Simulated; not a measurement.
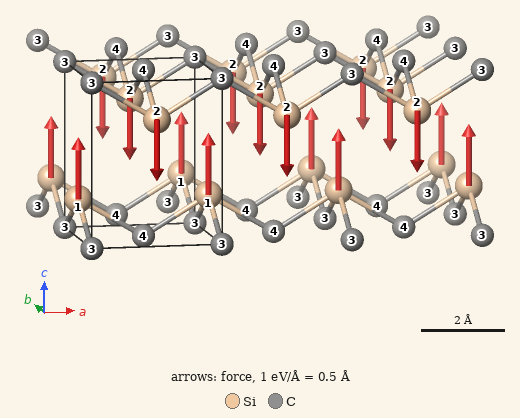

Starting geometry of solid SiC (built on the litharge_129 type) (coarse preliminary run) with the computed forces as red arrows. Style: ball-and-stick. Shown: the cell of the calculation, repeated 3 × 2 × 1 with one cell outlined, slightly off an axis.

Case: litharge type (P4/nmm, No. 129).

Theory: DFT PBE, scalar-relativistic, plane waves, PAW. Settings: plane-wave cutoff 420 eV; k-point mesh 6 × 6 × 4; occupations gaussian; smearing width 0.1 eV; no spin polarisation; cell and atoms relaxed; force threshold 0.04 eV/Å; at most 70 steps.

**Is this structure relaxed? If not, where do the atoms go?**

It isn't relaxed: the largest force vector, on Si atoms, is 3.04 eV/Å. The atoms end up moving mostly along the starting forces (cosine between the two patterns 1.00). The largest moves relative to the cell, 0.22 Å, are those of Si1 and Si2. Si2 goes along −c. C stays in place. Cell: a = b 3.219 → 3.134 Å (−2.6 %), c 4.068 → 4.449 Å (+9.4 %). Volume +3.7 %. Near-neighbour distances that change, for instance: Si1–Si2 2.973 → 3.373 Å, Si1–C3 1.872 → 2.018 Å. Bond angles that change, for instance: C3–Si1–C3 118.6° → 101.9°, Si1–C3–Si1 118.6° → 101.9°, C3–Si1–C4 74.9° → 66.6°. The space group stays P4/nmm (No. 129). After 11 accepted moves (17 points after the start) the energy has fallen by 216 meV per atom. Largest force component: 3 eV/Å at the start, 0.0049 eV/Å at the end. The pressure goes from 33.66 to −0.03 GPa. The line search rejected the trial steps at points 6, 9, 11, 13 of the run, counted from 0. The SCF was repeated twice at an unchanged geometry on a basis and grid sized afresh for the cell, which shifted the energy by 2.4 meV per atom at most.

Limits of the set-up: the k-point mesh may be coarse for a cell with partly filled bands.

Time and hardware: the PBE cell relaxation behind this (4 atoms in its input) took 23 s of wall time on one thread of Arm Neoverse V1, with a peak memory of 0.29 GiB. Launch command: `dft run input.yaml --threads 1 --pin off --max-ram 2560MiB --backend cpu --events-out ev --progress --plain --runs-dir out`. The host was shared, and the program was a development build.
